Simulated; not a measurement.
Run report: Se, band-structure calculation

The run: band-structure calculation of Se (2 atoms in the cell). Method and program: DFT, PBE, PAW with the program's default frozen-core files, scalar-relativistic, no spin polarisation.

It belongs to a series of runs on one base structure; here: volume scaled by 1, PAW files. Figures and captions count atoms from 1; the log counts them from 0 in places.

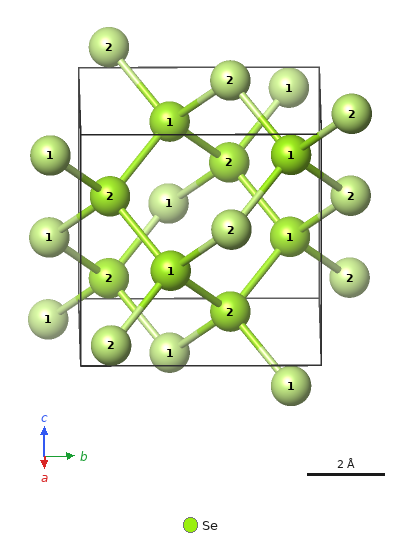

Fig. 1: The structure as given in the input (ball-and-stick view of the cell 4 times as large as that of the calculation, set on its symmetry axes, seen at an oblique angle; neighbours outside the cell are drawn fainter; atoms are numbered from 1 in the order of the input).

Input
```yaml
crystal:
  lattice:
    - [0.0, 3.1656978221, 3.1656978221]
    - [3.1656978221, 0.0, 3.1656978221]
    - [3.1656978221, 3.1656978221, 0.0]
  atoms:
    - { symbol: Se, position: [-0.125, -0.125, -0.125] }
    - { symbol: Se, position: [0.125, 0.125, 0.125] }
kpoints:
  mp_grid: { grid: [11, 11, 11] }
  band_path:
    path:
      - [0.0, 0.0, 0.0]
      - [0.5, 0.0, 0.5]
      - [0.625, 0.25, 0.625]
      - [0.375, 0.375, 0.75]
      - [0.0, 0.0, 0.0]
      - [0.5, 0.5, 0.5]
      - [0.5, 0.25, 0.75]
      - [0.5, 0.0, 0.5]
    npoints: 8
scf:
  occupations: { method: fermi_dirac, width: 0.1 }
hamiltonian:
  xc: pbe
  pseudopotentials: { kind: paw }
output:
  forces: true
  stress: true
  eigenvalues: true
  populations: true
  dos: { projected: true, de: 0.2, e_range: [-14, 8] }
  write_density: true
  write_potential: true
  elf: true
  volumetric_format: npy
```

Run on 1 thread of Arm Neoverse V2, 24 GiB of memory available, shared host.

Run as:
```bash
dft run input.yaml --threads 1 --pin off --max-ram 2048MiB --backend cpu --events-out ev --progress --plain --runs-dir out
```

Log
```
Engine: dft, aarch64-unknown-linux-gnu
Pseudopotentials: kind: paw
Pseudopotential: Se, paw, valence charge 16, recommended cutoff 420 eV (normal), Se.paw
Functional definition: PBE
  parameter kappa = 0.804
  parameter beta = 0.06672455060314922
  exchange = pbe_x(kappa = kappa, mu = beta*pi^2/3)
  correlation = pbe_c(beta = beta)
Crystal: 2 atoms, lattice volume = 63.451 Å³
Basis set: ecut = 420 eV, 1243 PW (Γ), exchange–correlation on 60×60×60 points (8 copies of the dense FFT grid, shifted against one another)
Bands: 20, of which v1, the nominal top of the filled ones, is band 16 counted from 1 (15 counted from 0)
Symmetry: 48 space group operations
Space group: Fd-3m (ITA 227), of the structure as read, at distance tolerance 4.0e-5 Å
k-points: 56 of 1331
Non-local potential: Se, projectors of the file, l = 0: 2, l = 1: 2, l = 2: 3, l = 3: 1
PAW form: soft (Blöchl's): semilocal exchange-correlation on the pseudo side does not see the compensation charge
PAW one-centre angular grid: Se, 590 points (default); XC on 64 Gauss nodes
Initial density: superposition of atomic densities (neutral atoms: chi_scale 0, normalization atom), corrected by the library's trained network
Initial wavefunctions: pseudopotential atomic-orbital guess
Functional: x = pbe(κ = 0.804, μ = 0.2195149727645171), c = pbe(β = 0.06672455060314922)
SCF iter   1: F=—  HF=-10937.169729 eV  |F-HF|=—  |Δ(HF+E_count)|=         —  Δρ=1.18e-3  dr2=7.39e-4  ethr=1.77e-3  ⟨swp⟩=5.4  Hψ=5035  notcnv=0
preconditioner: auto → LDOS  [metal: Δε(μ)=0.016 eV  Ē_g=10.110 eV  σ=0.100 eV  W_gap=0.04  n_scr=14 (ndim 8)  ℏωp=16.1 eV  f_vac=0.205  D(μ)=1.71/eV (n_scr^D=14)  β→1.0]
SCF iter   2: F=—  HF=-10937.169759 eV  |F-HF|=—  |Δ(HF+E_count)|=   3.04e-5  Δρ=2.69e-4  dr2=2.98e-5  ethr=2.31e-6  ⟨swp⟩=2.2  Hψ=2397  notcnv=0
SCF iter   3: F=—  HF=-10937.169753 eV  |F-HF|=—  |Δ(HF+E_count)|=   5.84e-6  Δρ=7.43e-5  dr2=1.67e-6  ethr=9.32e-8  ⟨swp⟩=2.0  Hψ=2039  notcnv=0
SCF iter   4: F=—  HF=-10937.169748 eV  |F-HF|=—  |Δ(HF+E_count)|=   5.70e-6  Δρ=2.49e-5  dr2=2.68e-7  ethr=5.22e-9  ⟨swp⟩=2.0  Hψ=2063  notcnv=0
iter 5 did not close the SCF: its close was put off for the readings that it lacked (scf_convergence_deferred on its scf_iter line)
SCF iter   5: F=-10937.169748 eV  HF=-10937.169748 eV  |F-HF|=1.13e-8  |Δ(HF+E_count)|=   5.33e-7  Δρ=4.75e-6  dr2=1.43e-8  ethr=8.38e-10  ⟨swp⟩=2.0  Hψ=1475  notcnv=0
SCF iter   6: F=-10937.169748 eV  HF=-10937.169748 eV  |F-HF|=5.46e-11  |Δ(HF+E_count)|=   1.44e-8  Δρ=3.87e-7  dr2=1.01e-10  ethr=4.48e-11  ⟨swp⟩=4.9  Hψ=6205  notcnv=0
SCF 1 converged in 6 iterations: F = -10937.169748 eV  dr2 = 1.01e-10
  greatest PAW one-centre occupation: 1.000 electrons in one spin orbital (limit 2), on the Se atom at site 1 (counted from 0), in its partial waves of l = 2
```

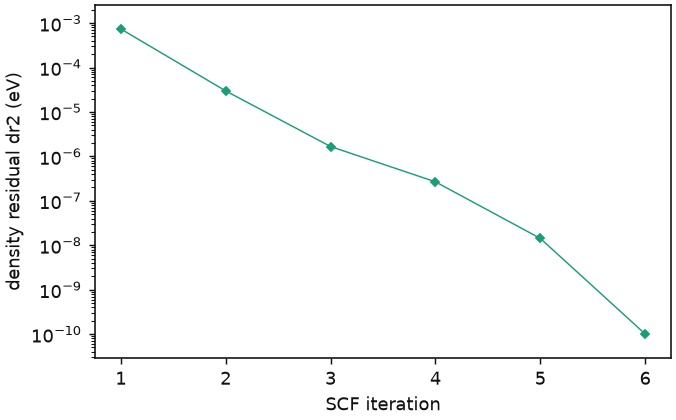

Fig. 2: Convergence of the self-consistent field: density residual dr2 against the SCF iteration. The residual falls at every step.

```
NSCF: frozen V_eff on 57 k-points
SCF converged after 6 iterations
Free energy (F): -10937.169748 eV
Harris-Foulkes:  -10937.169748 eV  (|F-HF|=5.46e-11)
Internal energy: -10937.114001 eV  (E = F + TS)
E sigma→0 (E₀):  -10937.141875 eV
Entropy (-TS):   -0.055747 eV (-27.873 meV/atom)
Fermi energy:    5.633018 eV
--- Per-component energies (eV) ---
  E_band       = -867.119142
  E_kinetic    = 231.659329
  E_local      = -5476.073825  (includes V_loc(G=0)·N_el)
  E_nonlocal   = -1188.513859
  E_hartree    = 2661.879459
  E_xc         = -205.735638
  E_vxc        = -192.604254  (∫ρ·V_xc dr)
  E_paw        = -3823.989236  (= ΣΔE_a)
  E_vpaw       = 434.655362  (= ΣTr[D̂ρ^β])
  E_aug_tail   = -0.001179  (compensation charges beyond the density's cutoff)
  E_ewald      = -3136.339053
  E_smearing   = -0.055747  (= −TS)
  E_closure    = 0.000000  (closes the sum)
  Σ components = -10937.169748   (vs F -10937.169748, Δ=0.00e0)
--- Forces (eV/Å), atoms counted from 1 ---
  atom   1  Se    -0.00000000    -0.00000000     0.00000000
  atom   2  Se     0.00000000    -0.00000000    -0.00000000
  max |Σ_I F_I| component: 2.31e-17 eV/Å
--- Stress (GPa, compression-positive) ---
        0.030565      -0.000000       0.000000
       -0.000000       0.030565      -0.000000
       -0.000000      -0.000000       0.030565
  P = ⅓ Tr σ = 0.0306 GPa (0.306 kbar)
--- Band table (eV; the first three rows and the last of 56) ---
  k-point 0: bands = ["-42.8861", "-42.8861", "-42.8861", "-42.8814", "-42.8814", "-42.8697", "-42.8697", "-42.8666", "-42.8666", "-42.8666", "-9.6023", "-4.6242", "2.2511", "2.2511", "2.2511", "4.8905", "4.8905", "4.8905", "10.0507", "13.3349"]
  k-point 1: bands = ["-42.8863", "-42.8863", "-42.8859", "-42.8811", "-42.8811", "-42.8699", "-42.8699", "-42.8668", "-42.8664", "-42.8664", "-9.5489", "-4.7557", "2.1761", "2.1761", "2.2148", "4.9911", "5.0020", "5.0020", "10.3185", "13.0927"]
  k-point 2: bands = ["-42.8867", "-42.8867", "-42.8855", "-42.8805", "-42.8805", "-42.8706", "-42.8706", "-42.8672", "-42.8659", "-42.8659", "-9.3938", "-5.1090", "1.9997", "1.9997", "2.0860", "5.2713", "5.2713", "5.3439", "10.9712", "12.7865"]
  k-point 55: bands = ["-42.8891", "-42.8888", "-42.8789", "-42.8769", "-42.8761", "-42.8751", "-42.8748", "-42.8731", "-42.8637", "-42.8634", "-7.8195", "-7.4070", "0.4734", "0.7406", "4.1158", "4.7796", "7.0844", "7.1040", "11.3707", "11.9256"]
--- Löwdin populations: 2 sites ---
  site symbol       q [e]
     0     Se     15.9637
     1     Se     15.9637
  spilling = 0.002271 (of n_electrons = 32.000000)
```

File dos.tsv
```
# E-E_F[eV]	g_bin_mean(E)[states/eV]	N(E)
# format = dft-dos/2
# fermi_ev = 5.633018
# fermi_mp_grid = 11 11 11
# fermi_mp_shift = 0 0 0
# tetrahedron_fermi_ev = 5.606697
# g_bin_mean(E): the states in a bin one row spacing wide, centred on E, divided by that spacing. States that the method places at a single energy (under output.dos.method: tetrahedron, those of a tetrahedron whose four corners have one energy) are counted whole in the row whose bin holds that energy (on the edge of two bins, in the lower row). The sum of g_bin_mean over a run of rows, times the row spacing, is the number of states from half a spacing under the first of them to half a spacing over the last (a plain sum, not the trapezoid rule).
-14.000000	1.637340e0	2.129310e1
-13.800000	1.331482e0	2.158990e1
-13.600000	1.013641e0	2.182491e1
-13.400000	4.068177e-1	2.199020e1
-13.200000	4.714314e-2	2.200004e1
-13.000000	7.366675e-1	2.207250e1
-12.800000	9.899652e-1	2.225025e1
-12.600000	1.164404e0	2.246779e1
-12.400000	1.309001e0	2.271542e1
-12.200000	1.411444e0	2.298968e1
-12.000000	1.190802e0	2.326672e1
-11.800000	8.106004e-1	2.345614e1
-11.600000	6.385729e-1	2.359960e1
-11.400000	5.029895e-1	2.371294e1
-11.200000	4.024879e-1	2.380287e1
-11.000000	3.141075e-1	2.387431e1
-10.800000	2.361635e-1	2.392908e1
-10.600000	1.649996e-1	2.396942e1
-10.400000	7.990407e-2	2.399434e1
-10.200000	7.817897e-4	2.400000e1
-10.000000	0.000000e0	2.400000e1
-9.800000	0.000000e0	2.400000e1
-9.600000	0.000000e0	2.400000e1
-9.400000	0.000000e0	2.400000e1
-9.200000	0.000000e0	2.400000e1
-9.000000	0.000000e0	2.400000e1
-8.800000	0.000000e0	2.400000e1
-8.600000	0.000000e0	2.400000e1
-8.400000	0.000000e0	2.400000e1
-8.200000	0.000000e0	2.400000e1
-8.000000	0.000000e0	2.400000e1
-7.800000	0.000000e0	2.400000e1
-7.600000	0.000000e0	2.400000e1
-7.400000	0.000000e0	2.400000e1
-7.200000	0.000000e0	2.400000e1
-7.000000	0.000000e0	2.400000e1
-6.800000	0.000000e0	2.400000e1
-6.600000	0.000000e0	2.400000e1
-6.400000	0.000000e0	2.400000e1
-6.200000	0.000000e0	2.400000e1
-6.000000	0.000000e0	2.400000e1
-5.800000	0.000000e0	2.400000e1
-5.600000	0.000000e0	2.400000e1
-5.400000	0.000000e0	2.400000e1
-5.200000	2.309321e0	2.409871e1
-5.000000	2.591070e0	2.474293e1
-4.800000	3.209559e0	2.529316e1
-4.600000	3.166588e0	2.595046e1
-4.400000	2.867974e0	2.654933e1
-4.200000	2.680983e0	2.710081e1
-4.000000	1.749906e0	2.757257e1
-3.800000	9.808600e-1	2.782347e1
-3.600000	6.444445e-1	2.798259e1
-3.400000	6.667864e-1	2.809639e1
-3.200000	9.696444e-1	2.826804e1
-3.000000	9.885331e-1	2.846472e1
-2.800000	1.104194e0	2.867442e1
-2.600000	1.139649e0	2.889879e1
-2.400000	1.202312e0	2.913065e1
-2.200000	1.292899e0	2.938238e1
-2.000000	1.433567e0	2.965044e1
-1.800000	8.130298e-1	2.989399e1
-1.600000	6.691413e-1	3.002998e1
-1.400000	5.088555e-1	3.014237e1
-1.200000	7.372645e-1	3.026397e1
-1.000000	9.949456e-1	3.043808e1
-0.800000	1.309117e0	3.066854e1
-0.600000	1.599882e0	3.096173e1
-0.400000	1.739521e0	3.129726e1
-0.200000	1.910387e0	3.166180e1
0.000000	1.755718e0	3.204839e1
0.200000	1.349933e0	3.235242e1
0.400000	1.360370e0	3.260721e1
0.600000	1.496601e0	3.289579e1
0.800000	1.665374e0	3.321027e1
1.000000	1.914562e0	3.356379e1
1.200000	2.472316e0	3.399332e1
1.400000	4.664381e0	3.461928e1
1.600000	2.619658e0	3.554493e1
1.800000	1.045501e0	3.583780e1
2.000000	3.751530e-1	3.597881e1
2.200000	0.000000e0	3.600000e1
2.400000	0.000000e0	3.600000e1
2.600000	0.000000e0	3.600000e1
2.800000	0.000000e0	3.600000e1
3.000000	0.000000e0	3.600000e1
3.200000	0.000000e0	3.600000e1
3.400000	0.000000e0	3.600000e1
3.600000	0.000000e0	3.600000e1
3.800000	0.000000e0	3.600000e1
4.000000	0.000000e0	3.600000e1
4.200000	0.000000e0	3.600000e1
4.400000	6.511050e-4	3.600000e1
4.600000	2.534599e-2	3.600141e1
4.800000	5.316234e-2	3.601008e1
5.000000	7.494767e-2	3.602272e1
5.200000	1.002973e-1	3.604021e1
5.400000	4.837223e-1	3.607508e1
5.600000	1.942414e0	3.629321e1
5.800000	2.879998e0	3.684580e1
6.000000	1.887296e0	3.733050e1
6.200000	1.795613e0	3.764481e1
6.400000	2.606323e0	3.808722e1
6.600000	3.582866e0	3.874133e1
6.800000	2.579270e0	3.936673e1
7.000000	1.549113e0	3.979059e1
7.200000	3.956176e-1	3.997041e1
7.400000	3.732770e-2	3.999627e1
7.600000	6.035100e-3	3.999984e1
7.800000	4.566196e-9	4.000000e1
8.000000	0.000000e0	4.000000e1
```

File populations.tsv
```
# site	symbol	l	j	q
# orbitals = lowdin
# n_electrons = 32.000000
# spilling = 0.002271
0	Se	0_4S	-	1.977060
0	Se	1_4P	-	3.986716
0	Se	2_3D	-	9.999889
1	Se	0_4S	-	1.977060
1	Se	1_4P	-	3.986716
1	Se	2_3D	-	9.999889
```

File v_z.tsv
```
# z_ang	v_es[eV]	v_tot[eV]
# format = dft-planar-average/11
# xc	pbe
# density_cutoff_ev	1680
# datasets	Se=:simpson_from_first_knot:soft
# lattice	0.000000000	3.165697822	3.165697822
# lattice	3.165697822	0.000000000	3.165697822
# lattice	3.165697822	3.165697822	0.000000000
# sites	2
# site	34	-0.791424456	-0.791424456	-0.791424456
# site	34	0.791424456	0.791424456	0.791424456
0.000000	8.129535e-1	-1.000463e1
0.149232	9.869511e-1	-9.808609e0
0.298465	1.511316e0	-9.201001e0
0.447697	2.304851e0	-8.215812e0
0.596930	3.128189e0	-7.074172e0
0.746162	3.763070e0	-6.011533e0
0.895395	4.240073e0	-5.015909e0
1.044627	4.689044e0	-3.990107e0
1.193859	5.201882e0	-2.879055e0
1.343092	5.882377e0	-1.618839e0
1.492324	6.770248e0	-1.749518e-1
1.641557	7.728173e0	1.316521e0
1.790789	8.493392e0	2.556683e0
1.940022	8.953381e0	3.391791e0
2.089254	9.193494e0	3.842096e0
2.238486	9.271396e0	3.972871e0
2.387719	9.193494e0	3.842096e0
2.536951	8.953381e0	3.391791e0
2.686184	8.493392e0	2.556683e0
2.835416	7.728173e0	1.316521e0
2.984649	6.770248e0	-1.749518e-1
3.133881	5.882377e0	-1.618839e0
3.283113	5.201882e0	-2.879055e0
3.432346	4.689044e0	-3.990107e0
3.581578	4.240073e0	-5.015909e0
3.730811	3.763070e0	-6.011533e0
3.880043	3.128189e0	-7.074172e0
4.029276	2.304851e0	-8.215812e0
4.178508	1.511316e0	-9.201001e0
4.327740	9.869511e-1	-9.808609e0
```

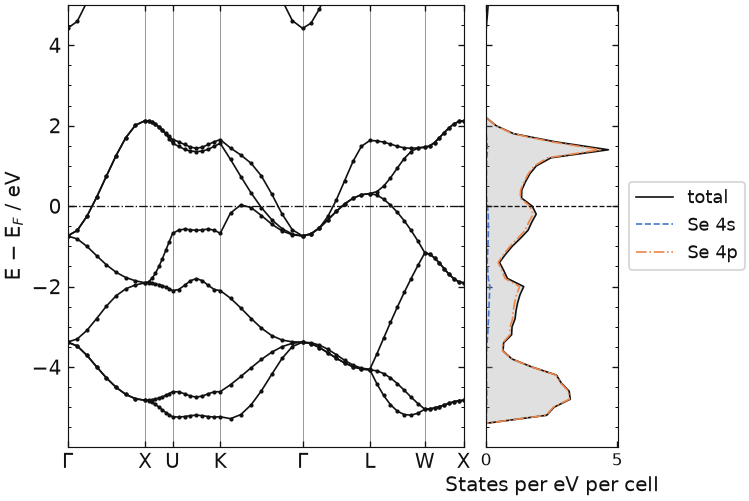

Fig. 3: Band structure along Γ–X–U–K–Γ–L–W–X and density of states (projected on Löwdin-orthogonalised atomic shells), with energies from the Fermi level. Bands cross the Fermi level: a metal at this level of theory.

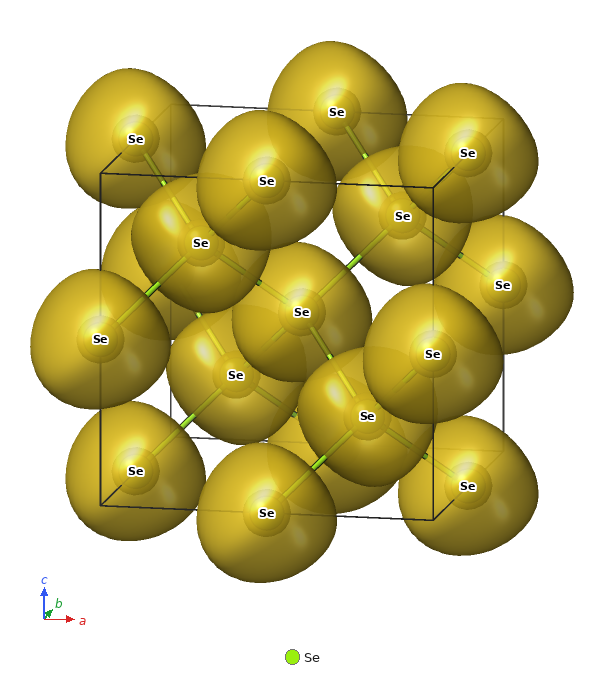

Fig. 4: Isosurface of the electron localisation function at 0.55 (yellow), seen slightly off an axis. Core shells and regions of very low density are left out. Sticks mark near contacts. The outline is the cell set on symmetry axes. Values along some short contacts: Se–Se (2.74 Å): the ELF peaks at about 0.80 between the atoms. The fields are those of the smooth PAW valence density.

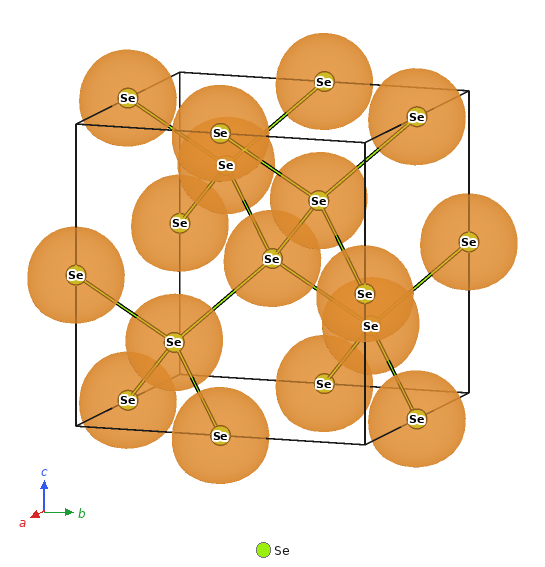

Fig. 5: Isosurface of the valence pseudo-density at 0.5 e/Å³ (orange), seen slightly off an axis. Sticks mark near contacts. The outline is the cell set on symmetry axes. At this value the density breaks into separate islands; it holds about 80 % of the electrons treated as valence. It is pinched off along the Se–Se (2.74 Å) contacts. On the grid the lowest density along these lines, outside the cores, is 0.33 e/Å³ (Se–Se, 2.74 Å).

Results in brief

| quantity | value |
| --- | --- |
| outcome | converged |
| space group (tolerance 0.01 Å) | Fd-3m (227) |
| electrons treated | 32 |
| free energy | −10937.1697 eV |
| Fermi energy | 5.633 eV |
| pressure | 0.03 GPa |
| electronic character | metal |
| largest force (length of the vector) | under 0.001 eV/Å |
| wall time | 4.7 s |
| peak memory | 0.34 GiB |
